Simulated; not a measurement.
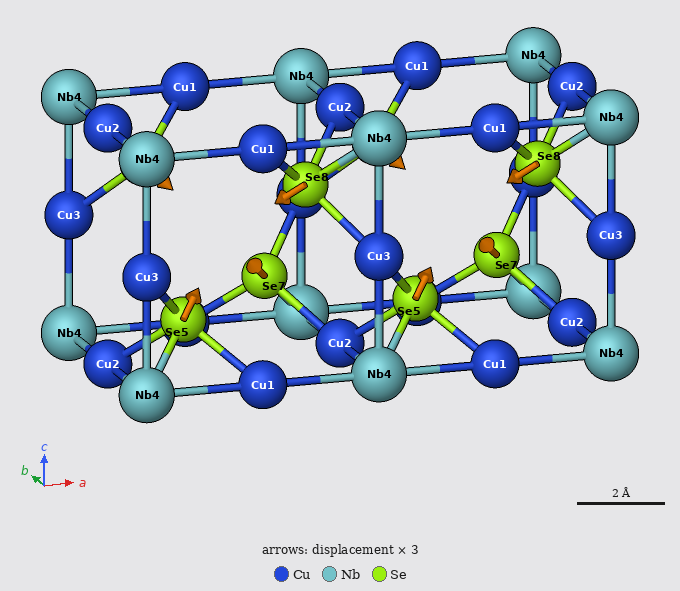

A relaxation of crystalline NbCu$_{3}$Se$_{4}$ (a generated structure, set up in P-43m). The starting structure is drawn; orange arrows show the displacements (the part carried along by the change of the cell is left out), magnified 3 times.

The picture is a ball-and-stick view of the cell of the calculation, repeated 2 × 1 × 1 with one cell outlined, seen slightly off an axis.

The start is a swapped structure.

All numbers below come from DFT, PAW plane waves, r2SCAN. Settings: plane-wave cutoff 500 eV; k-point mesh 5 × 5 × 5; occupations fermi dirac; smearing width 0.1 eV; no spin polarisation; cell and atoms relaxed; force threshold 0.03 eV/Å; at most 80 steps.

Atoms of which element are displaced furthest, and by how much?

Selenium: up to 0.33 Å, against 0.00 Å for copper.

What happened in the run?

After 5 accepted moves (6 points after the start) the energy has risen by 170 meV per atom. With the target pressure of 20 GPa, the enthalpy E + pV changes by −462 meV per atom. The largest force component goes from 1.6 to 0.0019 eV/Å. Pressure: 8.79 GPa at the start and 19.99 GPa at the end. The SCF was repeated once at an unchanged geometry on a basis and grid sized afresh for the cell, which shifted the energy by 0.7 meV per atom at most. The largest moves relative to the cell, 0.33 Å, are those of Se atoms. Cu and Nb stay in place. The volume changes by −22.6 %, with a = b = c 5.633 → 5.171 Å (−8.2 %). Near-neighbour distances that change, for instance: Se–Se 4.187 → 3.308 Å, Cu–Nb 2.817 → 2.586 Å, Nb–Se 2.314 → 2.453 Å, Cu–Se 2.401 → 2.319 Å. Bond angles that change, for instance: Se–Cu–Se 103.8° → 119.4°, Cu–Se–Cu 112.1° → 104.1°, Cu–Se–Nb 73.3° → 65.5°. The space group stays P-43m (No. 215). The run took of the order of 12 core-minutes on a shared host.
